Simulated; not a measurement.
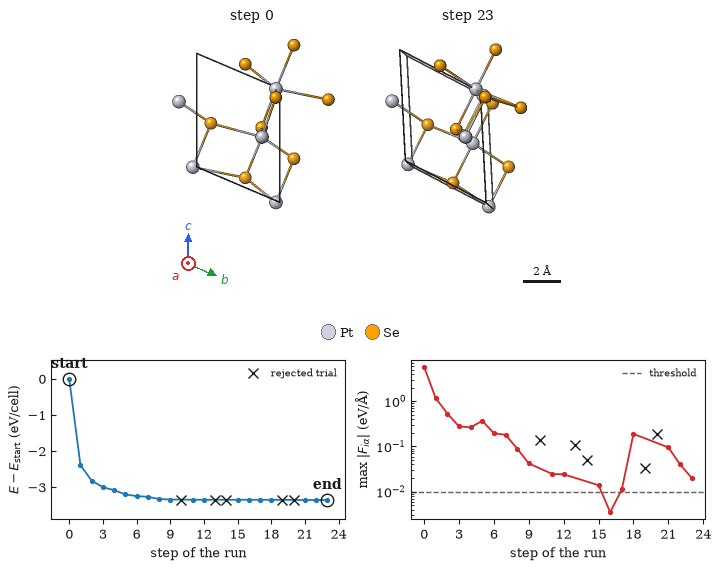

First and last geometry of a relaxation of a crystal of PtSe$_{2}$ (built on the anatase type), with the history of the run. The picture is a ball-and-stick view of the cell of the calculation, reduced to other axes, seen along the a axis. Lengths and directions refer to the drawn axes.

Case: shaken.

Method: DFT, PBEsol, plane waves, PAW. Settings: plane-wave cutoff 420 eV; k-point mesh 6 × 6 × 6; occupations fermi dirac; smearing width 0.05 eV; no spin polarisation; cell and atoms relaxed; force threshold 0.01 eV/Å; at most 120 steps.

### Did the run converge, and what did it change?

The run was cut off at its time limit before the relaxation converged, so the last structure is only a point on the way. The energy falls by 3.350 eV per cell of the calculation in 18 accepted moves (23 points after the start). The largest force component goes from 5.8 to 0.02 eV/Å. The pressure goes from 16.23 to −0.09 GPa. The line search rejected the trial steps at points 10, 13, 14, 19, 20 of the run, counted from 0. The largest move relative to the cell is that of a Se atom, 0.64 Å roughly along [0 3 1]. Largest moves by element: Se 0.64 Å, Pt 0.20 Å. Cell: a 4.941 → 4.759 Å (−3.7 %), b 4.994 → 5.073 Å (+1.6 %), c 6.689 → 6.399 Å (−4.3 %), α 111.3° → 117.0°, β 110.1° → 101.5°, γ 90.8° → 102.7°. Volume −11.6 %. Near-neighbour distances that change, for instance: Se–Se 4.655 → 3.199 Å, Se–Se 3.938 → 3.044 Å, Se–Se 3.853 → 3.044 Å, Se–Se 3.710 → 2.949 Å. Bond angles that change, for instance: Se–Pt–Se 97.2° → 137.1°, Se–Pt–Se 106.0° → 137.0°, Se–Pt–Se 90.0° → 68.4°. The space group (tolerance 0.01 Å) goes from P1 (No. 1) to P-1 (No. 2).

```tsv
step	E − E(0), meV/atom	largest force component, eV/Å	pressure, GPa	volume, Å³/atom	note
0	0.00	5.7555	16.23	23.763	
1	-397.46	1.1673	0.31	24.647	
2	-468.76	0.5363	1.11	23.618	
3	-498.82	0.2780	1.21	23.157	
4	-512.76	0.2650	-0.20	22.965	
5	-532.00	0.3697	0.66	22.272	
6	-539.88	0.1958	-0.53	22.212	
7	-543.09	0.1816	-0.35	22.246	
8	-553.42	0.0898	-0.50	21.859	
9	-555.66	0.0423	-0.10	21.537	
10	-555.71	0.1392	0.23	21.194	rejected
11	-556.56	0.0247	0.07	21.383	
12	-556.74	0.0242	0.05	21.324	
13	-556.15	0.1102	-0.15	21.150	rejected
14	-556.73	0.0500	0.00	21.247	rejected
15	-556.80	0.0139	-0.04	21.300	
16	-556.84	0.0035	0.01	21.255	
17	-556.86	0.0113	0.00	21.219	
18	-557.10	0.1901	0.33	20.850	
19	-556.88	0.0331	-0.08	21.205	rejected
20	-556.96	0.1896	-0.21	21.130	rejected
21	-557.85	0.0953	-0.04	21.036	
22	-558.18	0.0405	-0.01	21.023	
23	-558.35	0.0203	-0.09	21.013
```

The PBEsol relaxation behind this (6 atoms in its input) was stopped at its time limit after 25 min of wall time on 2 threads of Intel Xeon at 2.5 GHz (Skylake/Cascade Lake), with a peak memory of 0.95 GiB. Command: `dft run input.yaml --threads 2 --pin off --max-ram 2211MiB --backend cpu --events-out ev --progress --plain --runs-dir out`. The host was shared, so the time is rough. The program was a development build.
